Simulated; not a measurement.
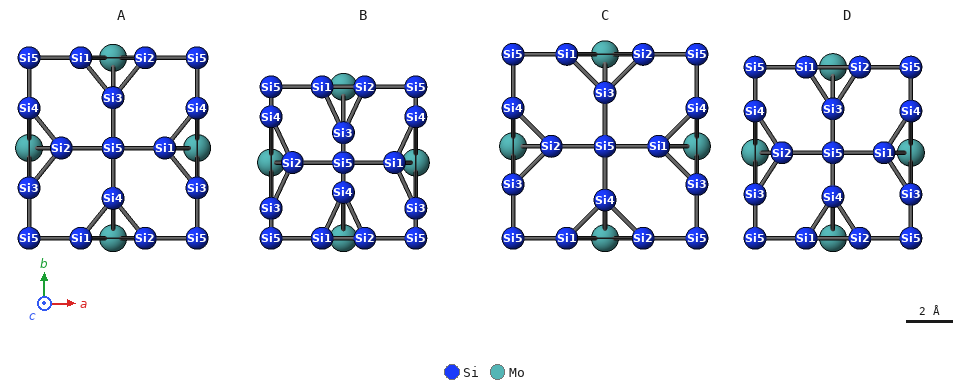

4 geometries from one relaxation of solid Si5Mo (a generated structure, set up in Cmmm) (coarse preliminary run), in shuffled order. A ball-and-stick model of the conventional cell (2 times the calculation's cell), seen along the c axis. Lengths and directions refer to the drawn axes.

The calculation used an electronic-structure code, DFT PBE, scalar-relativistic, plane waves, PAW. Set-up: plane-wave cutoff 420 eV; k-point mesh 4 × 4 × 4; occupations gaussian; smearing width 0.1 eV; no spin polarisation; cell and atoms relaxed; force threshold 0.04 eV/Å; at most 70 steps.

Put them in the order of the run, from the start to the converged end.

B, D, A, C. They are steps 0, 3, 5, 12, at +47.576 eV per cell of the calculation, +5.178 eV per cell of the calculation, +0.893 eV per cell of the calculation relative to the last. After 10 accepted moves (12 points after the start) the energy has fallen by 47.576 eV per cell of the calculation. Largest force component: 72 eV/Å at the start, 0.0061 eV/Å at the end. Pressure: 110.62 GPa at the start and −0.05 GPa at the end. The SCF was repeated twice at an unchanged geometry on a basis and grid sized afresh for the cell, which shifted the energy by 0.111 eV per cell of the calculation at most. The largest moves relative to the cell, 0.77 Å, are those of Si atoms. Mo stays in place. The volume changes by +17.9 %, with a 6.424 → 8.159 Å (+27.0 %), b 6.719 → 8.163 Å (+21.5 %), c 5.016 → 3.832 Å (−23.6 %). Some distances before and after: Si–Si 2.655 → 4.773 Å, Si–Si 1.897 → 3.390 Å, Si–Si 1.328 → 2.386 Å, Si–Si 2.624 → 3.373 Å. Near contacts open: Si–Si (1.90 → 3.39 Å). Bond angles that change, for instance: Mo–Si–Mo 138.6° → 97.0°, Si–Si–Si 129.9° → 90.0°, Si–Si–Mo 110.7° → 131.5°. The space group (tolerance 0.01 Å) goes from Cmmm (No. 65) to P4/mmm (No. 123). Cost: 50 s on 1 thread of Intel(R) Xeon(R) Processor @ 2.70GHz (shared host), peak memory 0.42 GiB.
